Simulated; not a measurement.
# Run report: CsCl, single-point calculation

CsCl (Pm-3m, 2 atoms in the cell), computed with independent-particle optics of PBE with spin-orbit coupling bands, plane waves, PAW.

The structure was built on a prototype by a generator. The geometry comes from this level: r2SCAN. Figures and captions count atoms from 1; the log counts them from 0 in places.

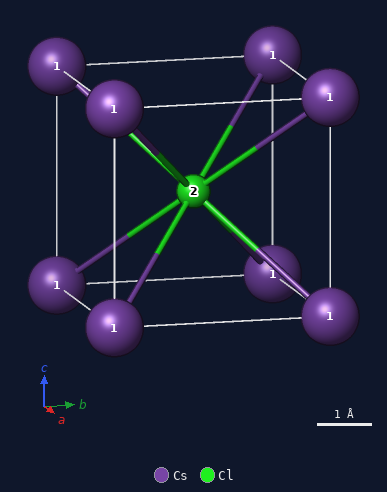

The input geometry (ball-and-stick view of the cell of the calculation, seen slightly off an axis; atoms are numbered from 1 in the order of the input). Near neighbours in the crystal (not all of them lie inside the picture): Cs has 8 Cl at 3.59 Å; Cl has 8 Cs at 3.59 Å.

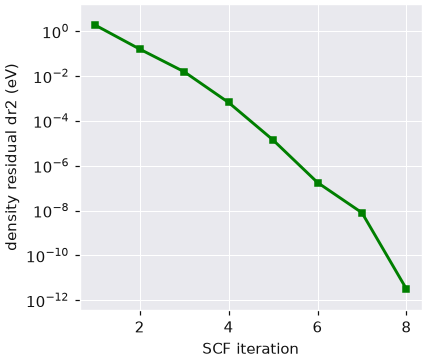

Convergence of the self-consistent field: density residual dr2 against the SCF iteration. The residual falls at every step.

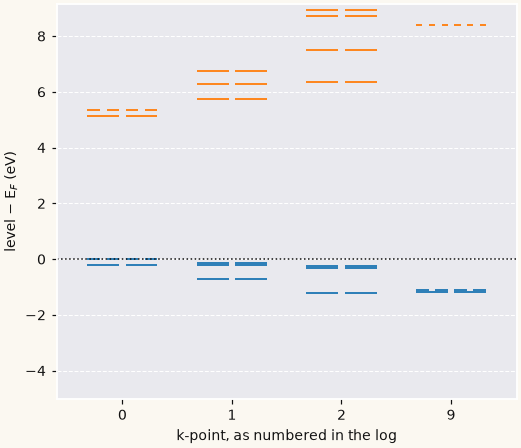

Kohn–Sham levels near the Fermi level (dotted) at the few k-points that the log prints; levels within 0.02 eV of each other stand side by side. Among these points the highest filled and lowest empty levels are 5.15 eV apart, which is the gap on the mesh.

These pictures come from the run below.

Input:
```yaml
crystal:
  lattice:
    - [4.1406758997, 0.0, 0.0]
    - [0.0, 4.1406758997, 0.0]
    - [0.0, 0.0, 4.1406758997]
  atoms:
    - { symbol: Cs, position: [0.0, 0.0, 0.0] }
    - { symbol: Cl, position: [0.5, 0.5, 0.5] }
kpoints:
  mp_grid: { grid: [4, 4, 4] }
hamiltonian:
  xc: pbe
scf:
  occupations: { method: fixed }
  n_extra_bands: 24
magnetization:
  noncollinear: true
  spin_orbit: true
output:
  optics: { e_range: [0, 20], de: 0.05, sigma: 0.1, bands: scf }
```

Launch command:
```bash
dft run input.yaml --threads 4 --pin off --max-ram 3686MiB --backend cpu --events-out ev --progress --plain --runs-dir out
```

Output:
```
scf.n_extra_bands = 24 over 16 filled bands (N_el = 16.0): the run solves 40 bands
Engine: dft, aarch64-unknown-linux-gnu
Pseudopotentials: kind: paw_fr
Pseudopotential: Cs, paw_fr, valence charge 9, recommended cutoff 420 eV (normal), Cs.paw#standard-fr
Pseudopotential: Cl, paw_fr, valence charge 7, recommended cutoff 420 eV (normal), Cl.paw#standard-fr
Functional definition: PBE
  parameter kappa = 0.804
  parameter beta = 0.06672455060314922
  exchange = pbe_x(kappa = kappa, mu = beta*pi^2/3)
  correlation = pbe_c(beta = beta)
non-collinear run that drives no moment, with spin-orbit: no starting moment large enough to seed its density (crystal.atoms[].spin), no starting occupations that ask for one, no magnetisation constraint and no magnetic field, so the semilocal B_xc is pinned to zero
Crystal: 2 atoms, lattice volume = 70.993 Å³
Basis set: ecut = 420 eV, 1357 PW (Γ)
Bands: 40, of which v1, the nominal top of the filled ones, is band 16 counted from 1 (15 counted from 0)
Symmetry: 48 space group operations + 48 with time reversal
Magnetic group: BNS 221.93 (UNI 1595), of the structure as read, at distance tolerance 4.1e-5 Å
k-points: 10 of 64
Projection manifold: j_resolved (fully-relativistic pseudo-atomic orbitals)
Non-local potential: Cs, projectors of the file, l = 0: 3, l = 1: 4, l = 2: 4, l = 3: 4
Non-local potential: Cl, projectors of the file, l = 0: 2, l = 1: 4, l = 2: 4
PAW form: soft (Blöchl's): semilocal exchange-correlation on the pseudo side does not see the compensation charge
PAW one-centre angular grid: Cs, 194 points (default); XC on 64 Gauss nodes
PAW one-centre angular grid: Cl, 110 points (default); XC on 64 Gauss nodes
Initial density: superposition of atomic densities (chi_scale 0.1, normalization cell, long waves kept (reshape's long-wave potential 0.00 eV rms))
Initial wavefunctions: pseudopotential atomic-orbital guess
Functional: x = pbe(κ = 0.804, μ = 0.2195149727645171), c = pbe(β = 0.06672455060314922)
SCF iter   1: F=—  HF=-6759.048799 eV  |F-HF|=—  |Δ(HF+E_count)|=         —  Δρ=3.72e-2  dr2=1.90e0  dr2_m=0.00e0 (ungated)  ethr=3.10e-3  |M|=0.00e0 ∫|m|=0.00e0 μB  |m|>n=0.0e0 m-floor=0.0e0 τ_xc=0.0e0  β_m=0.30  ⟨swp⟩=5.2  Hψ=755  notcnv=0  defer=188
preconditioner: auto → none  [insulator: Δε(μ)=3.651 eV  Ē_g=15.003 eV  n_scr=6 (ndim 8)  ℏωp=16.5 eV  f_vac=0.000  ε∞_Penn≈2.2]
SCF iter   2: F=—  HF=-6758.431503 eV  |F-HF|=—  |Δ(HF+E_count)|=   6.17e-1  Δρ=1.08e-2  dr2=1.62e-1  dr2_m=0.00e0 (ungated)  ethr=3.10e-3  |M|=0.00e0 ∫|m|=0.00e0 μB  |m|>n=0.0e0 m-floor=0.0e0 τ_xc=0.0e0  β_m=0.35  ⟨swp⟩=2.7  Hψ=334  notcnv=0  defer=188
SCF iter   3: F=—  HF=-6758.384341 eV  |F-HF|=—  |Δ(HF+E_count)|=   4.72e-2  Δρ=3.90e-3  dr2=1.58e-2  dr2_m=0.00e0 (ungated)  ethr=1.01e-3  |M|=0.00e0 ∫|m|=0.00e0 μB  |m|>n=0.0e0 m-floor=0.0e0 τ_xc=0.0e0  β_m=0.53  ⟨swp⟩=2.6  Hψ=291  notcnv=0  defer=194
SCF iter   4: F=—  HF=-6758.388793 eV  |F-HF|=—  |Δ(HF+E_count)|=   4.45e-3  Δρ=1.01e-3  dr2=6.70e-4  dr2_m=0.00e0 (ungated)  ethr=9.86e-5  |M|=0.00e0 ∫|m|=0.00e0 μB  |m|>n=0.0e0 m-floor=0.0e0 τ_xc=0.0e0  β_m=0.70  ⟨swp⟩=2.1  Hψ=208  notcnv=0  defer=196
SCF iter   5: F=—  HF=-6758.389481 eV  |F-HF|=—  |Δ(HF+E_count)|=   6.88e-4  Δρ=1.19e-4  dr2=1.42e-5  dr2_m=0.00e0 (ungated)  ethr=4.19e-6  |M|=0.00e0 ∫|m|=0.00e0 μB  |m|>n=0.0e0 m-floor=0.0e0 τ_xc=0.0e0  β_m=0.72  ⟨swp⟩=3.0  Hψ=223  notcnv=0  defer=198
SCF iter   6: F=—  HF=-6758.389486 eV  |F-HF|=—  |Δ(HF+E_count)|=   5.28e-6  Δρ=1.99e-5  dr2=1.80e-7  dr2_m=0.00e0 (ungated)  ethr=8.86e-8  |M|=0.00e0 ∫|m|=0.00e0 μB  |m|>n=0.0e0 m-floor=0.0e0 τ_xc=0.0e0  β_m=0.85  ⟨swp⟩=2.2  Hψ=184  notcnv=0  defer=198
SCF iter   7: F=—  HF=-6758.389487 eV  |F-HF|=—  |Δ(HF+E_count)|=   7.01e-7  Δρ=2.33e-6  dr2=8.04e-9  dr2_m=0.00e0 (ungated)  ethr=1.13e-9  |M|=0.00e0 ∫|m|=0.00e0 μB  |m|>n=0.0e0 m-floor=0.0e0 τ_xc=0.0e0  β_m=0.89  ⟨swp⟩=2.0  Hψ=230  notcnv=0  defer=178
SCF iter   8: F=-6758.389487 eV  HF=-6758.389487 eV  |F-HF|=1.82e-12  |Δ(HF+E_count)|=   1.08e-9  Δρ=8.83e-8  dr2=3.20e-12  dr2_m=0.00e0 (ungated)  ethr=1.00e-12  |M|=0.00e0 ∫|m|=0.00e0 μB  |m|>n=0.0e0 m-floor=0.0e0 τ_xc=0.0e0  ⟨swp⟩=14.3  Hψ=1669  notcnv=0
SCF 1 converged in 8 iterations: F = -6758.389487 eV  dr2 = 3.20e-12
  greatest PAW one-centre occupation: 0.925 electrons in one spin orbital (limit 2), on the Cs atom at site 0 (counted from 0), in its partial waves of l = 0
Optics k sum: 0 of 10 k-points
Optics k sum: 1 of 10 k-points
Optics k sum: 2 of 10 k-points
Optics k sum: 3 of 10 k-points
Optics k sum: 4 of 10 k-points
Optics k sum: 5 of 10 k-points
Optics k sum: 6 of 10 k-points
Optics k sum: 7 of 10 k-points
Optics k sum: 8 of 10 k-points
Optics k sum: 9 of 10 k-points
Optics k sum: 10 of 10 k-points
Optics k sum: 0 of 10 k-points
Optics k sum: 1 of 10 k-points
Optics k sum: 2 of 10 k-points
Optics k sum: 3 of 10 k-points
Optics k sum: 4 of 10 k-points
Optics k sum: 5 of 10 k-points
Optics k sum: 6 of 10 k-points
Optics k sum: 7 of 10 k-points
Optics k sum: 8 of 10 k-points
Optics k sum: 9 of 10 k-points
Optics k sum: 10 of 10 k-points
SCF converged after 8 iterations
Magnetization: |M| = 0.0000 μB,  M = (+0.0000, +0.0000, +0.0000) μB
Absolute magnetization: 0.0000 μB (∫|m|)
  site 0: m = (+0.0000, +0.0000, +0.0000) μB, |m| = 0.0000 μB  (R = 1.48 Å)
  site 1: m = (+0.0000, +0.0000, +0.0000) μB, |m| = 0.0000 μB  (R = 1.48 Å)
Free energy (F): -6758.389487 eV
Harris-Foulkes:  -6758.389487 eV  (|F-HF|=1.82e-12)
Internal energy: -6758.389487 eV  (E = F + TS)
E sigma→0 (E₀):  -6758.389487 eV
Fermi energy:    2.969443 eV
--- Per-component energies (eV) ---
  E_band       = -56.088712
  E_kinetic    = 304.715053
  E_local      = -432.042150  (includes V_loc(G=0)·N_el)
  E_nonlocal   = 58.482615
  E_hartree    = 140.326391
  E_xc         = -282.641547
  E_vxc        = -250.035142  (∫ρ·V_xc dr)
  E_paw        = -5730.178920  (= ΣΔE_a)
  E_vpaw       = -17.861964  (= ΣTr[D̂ρ^β])
  E_aug_tail   = 0.000089  (compensation charges beyond the density's cutoff)
  E_ewald      = -817.051018
  E_smearing   = -0.000000  (= −TS)
  E_closure    = 0.000000  (closes the sum)
  Σ components = -6758.389487   (vs F -6758.389487, Δ=0.00e0)
--- Band table (eV; the first three rows and the last of 10) ---
  k-point 0: bands = ["-16.4458", "-16.4458", "-9.2556", "-9.2556", "-4.1192", "-4.1192", "-2.4666", "-2.4666", "-2.4666", "-2.4666", "2.7741", "2.7741", "2.9694", "2.9694", "2.9694", "2.9694", "8.1187", "8.1187", "8.3185", "8.3185", "8.3185", "8.3185", "12.8633", "12.8633", "12.8633", "12.8633", "12.9508", "12.9508", "15.9879", "15.9879", "15.9879", "15.9879", "16.6799", "16.6799", "16.6879", "16.6879", "16.6879", "16.6879", "17.1247", "17.1247"]
  k-point 1: bands = ["-16.4070", "-16.4070", "-9.2749", "-9.2749", "-4.1745", "-4.1745", "-2.6298", "-2.6298", "-2.3899", "-2.3899", "2.2630", "2.2630", "2.7521", "2.7521", "2.8483", "2.8483", "8.7091", "8.7091", "9.2697", "9.2697", "9.7244", "9.7244", "12.4777", "12.4777", "12.5340", "12.5340", "13.2209", "13.2209", "13.4061", "13.4061", "15.5237", "15.5237", "15.6634", "15.6634", "15.9533", "15.9533", "17.1008", "17.1008", "17.1741", "17.1741"]
  k-point 2: bands = ["-16.3675", "-16.3675", "-9.2980", "-9.2980", "-4.2463", "-4.2463", "-2.7375", "-2.7375", "-2.3091", "-2.3091", "1.7639", "1.7639", "2.6447", "2.6447", "2.7198", "2.7198", "9.3241", "9.3241", "10.4626", "10.4626", "11.6913", "11.6913", "11.8915", "11.8915", "12.3410", "12.3410", "12.4084", "12.4084", "13.7199", "13.7199", "14.4781", "14.4781", "14.5857", "14.5857", "15.9040", "15.9040", "15.9762", "15.9762", "16.0362", "16.0362"]
  k-point 9: bands = ["-16.2377", "-16.2377", "-9.0944", "-9.0944", "-4.5619", "-4.5619", "-3.0177", "-3.0177", "-3.0177", "-3.0177", "1.7832", "1.7832", "1.8746", "1.8746", "1.8746", "1.8746", "11.3521", "11.3521", "11.3521", "11.3521", "11.3600", "11.3600", "12.8489", "12.8489", "13.4797", "13.4797", "13.4797", "13.4797", "15.3346", "15.3346", "15.3346", "15.3346", "16.5966", "16.5966", "18.0489", "18.0489", "18.0489", "18.0489", "18.0898", "18.0898"]
```

File optics_head.txt:
```
# E[eV]	eps2_xx	eps2_yy	eps2_zz	eps2_xy	eps2_xz	eps2_yz	eps1_xx	eps1_yy	eps1_zz	eps1_xy	eps1_xz	eps1_yz	loss_summed_bands_xx	loss_summed_bands_yy	loss_summed_bands_zz
# format = dft-optics/6
# eps_inf(xx yy zz) = 2.973523 2.973523 2.973523
# eps_inf_bands = summed_by_request
# eps_inf_summed_bands(xx yy zz) = 2.973523 2.973523 2.973523
# k_sum = mesh_cells
# eps2_relative_error = 0.0044
# eps_inf_relative_error = 0.0037
# f_sum_n_eff(xx yy zz) = 12.280019 12.280019 12.280019 of n_electrons = 16.000000
# f_sum_n_eff_momentum_only(xx yy zz) = 12.927482 12.927482 12.927482
# loss_f_sum_n_eff(xx yy zz) = 12.280550 12.280550 12.280550
# perfect_screening_sum(xx yy zz) = 0.663699 0.663699 0.663699
# perfect_screening_sum_on_rows(xx yy zz) = 0.663699 0.663699 0.663699
# the maxima of the summed bands' own loss function (the loss_summed_bands columns) are measured between the rows too: peak_sampling_summed_bands says what part of their heights the rows count for, and missed_extrema_summed_bands lists those of which they count for under four fifths, the half width
# peak_sampling_summed_bands_xx(least_part_sampled least_sampled_at_ev n_extrema n_missed) = 9.913427e-1 18.273325815760167 16 0
# peak_sampling_summed_bands_yy(least_part_sampled least_sampled_at_ev n_extrema n_missed) = 9.913427e-1 18.27332581576016 16 0
# peak_sampling_summed_bands_zz(least_part_sampled least_sampled_at_ev n_extrema n_missed) = 9.913427e-1 18.27332581576016 16 0
# n_bands = 40
# the loss_summed_bands columns' heights are not shown to be converged in n_bands (the SCF's count)
# valid_up_to_ev = 13.016476
# loss_band_truncation_warned_of = loss_summed_bands_xx loss_summed_bands_yy loss_summed_bands_zz
# least_direct_gap_ev = 5.149257e0 at k(fractional) = 0.000000 0.000000 0.000000, k_point = 0, channel = 0, bands = 15 16 (counted from 0)
# evaluated_top_ev = 35.800000
# all_electron_strengths = true
```

Summary:

```csv
quantity,value
outcome,converged
space group (tolerance 0.01 Å),Pm-3m (221)
electrons treated,16
free energy,−6758.3895 eV
Fermi energy,2.969 eV
gap on the k-point mesh,5.15 eV
net moment of the cell,0.00 μB
integrated absolute moment,0.00 μB
hardware,"4 threads of Arm Neoverse V1, 24 GiB of memory available, shared host"
wall time,13 s (CPU time 50 s)
peak memory,0.79 GiB
```
